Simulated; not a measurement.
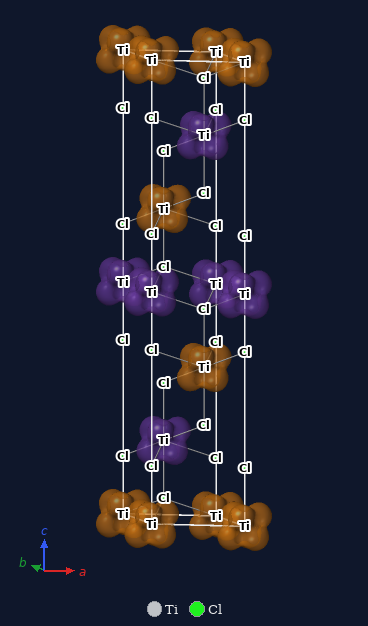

Figure 1: TiCl2. Isosurfaces of the spin density at +0.06 (orange) and −0.06 e/Å³ (purple), seen slightly off an axis. Sticks mark near contacts.

Space group Fm-3m (the run itself found R-3m); started from the fluorite prototype, which need not be the ambient phase; computed pressure about 3 GPa in this cell; the SCF solution may not be the lowest one; Hubbard U of 2 eV on Ti d only; the program warned that another magnetic order may lie lower; spin-polarised.

Level of theory: DFT PBEsol+U, scalar-relativistic, plane waves, PAW.

The density is the valence pseudo-density of a PAW calculation; it isn't the true density close to the nuclei.

**Which atoms carry the moments, and with what signs?**

The largest spin moments sit on Ti: +1.6 μB (×3) and −1.6 μB (×3) in one cell of 18 atoms: antiferromagnetic in this solution, which needn't be the ground state, with some nearest magnetic neighbours parallel and some opposed. The cell of the calculation (6 atoms) carries 0.0 μB of net spin moment.

Time and hardware: the PBEsol+U single point behind this (6 atoms in its input) needed 22 s on one thread of Arm Neoverse V2, with a peak memory of 0.58 GiB. The command was `dft run input.yaml --threads 1 --pin off --max-ram 2560MiB --backend cpu --events-out ev --progress --plain --runs-dir out`. The host was shared, and the program was a development build.
